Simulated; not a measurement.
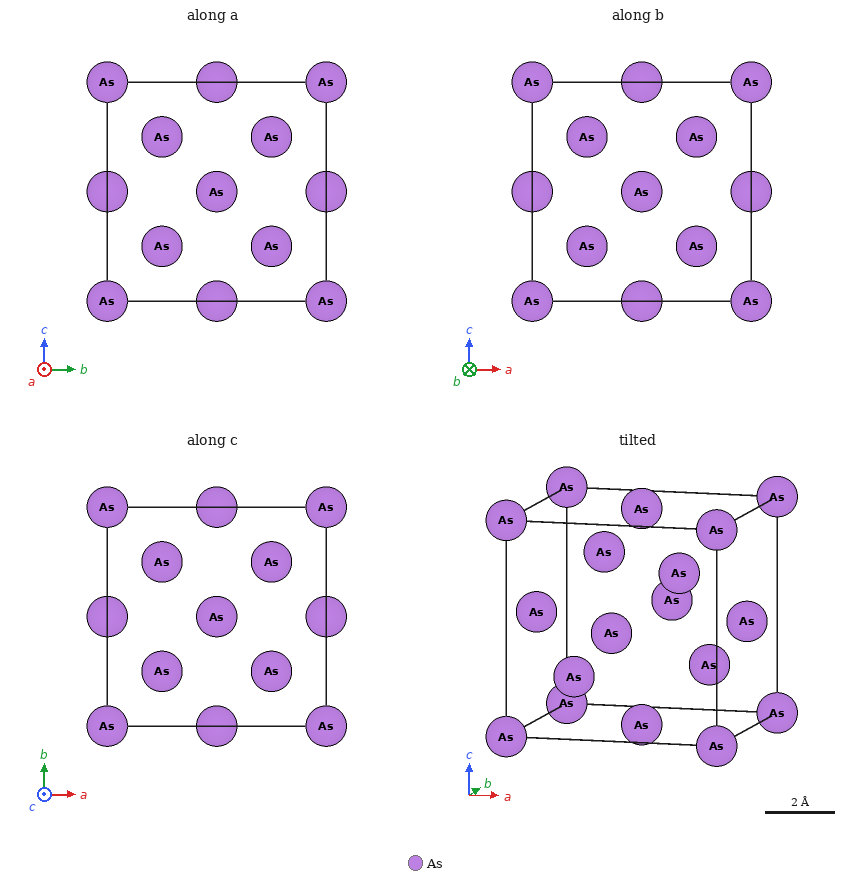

Drawn in the spheres-only manner and seen along the a axis, along the b axis, along the c axis and slightly off an axis. Lines trace the edges of the conventional unit cell.

Lattice parameters: a = 6.3516 Å, b = 6.3516 Å, c = 6.3516 Å, α = 90.000°, β = 90.000°, γ = 90.000°.

> Write down what is shown as a CIF with its space group and independent sites.

```cif
data_structure
_symmetry_space_group_name_H-M 'F d -3 m :1'
_symmetry_Int_Tables_number 227
_cell_length_a 6.3516
_cell_length_b 6.3516
_cell_length_c 6.3516
_cell_angle_alpha 90.000
_cell_angle_beta 90.000
_cell_angle_gamma 90.000
_cell_volume 256.24
loop_
_atom_site_label
_atom_site_type_symbol
_atom_site_symmetry_multiplicity
_atom_site_Wyckoff_symbol
_atom_site_fract_x
_atom_site_fract_y
_atom_site_fract_z
_atom_site_occupancy
As1 As 8 a 0.2500 0.7500 0.7500 1
```

Provenance: a structure type filled with this element by a generator (whether the element takes this form wasn't checked). Earlier steps of the study may have refined or changed the cell and positions. A calculation with the program used it as input.

At this level of theory the cell isn't at rest (stretched, at -4 GPa), so its distances can differ from those at equilibrium, the more so the softer the solid.

Time and hardware: the PBE equation of state behind this (2 atoms in its input) took 5.9 s of wall time on one thread of Intel Xeon Platinum 8259CL (Skylake/Cascade Lake). Command: `dft run input.yaml --threads 1 --pin off --max-ram 3584MiB --backend cpu --events-out ev --progress --plain --runs-dir out`. The host was shared, and the program was a development build.
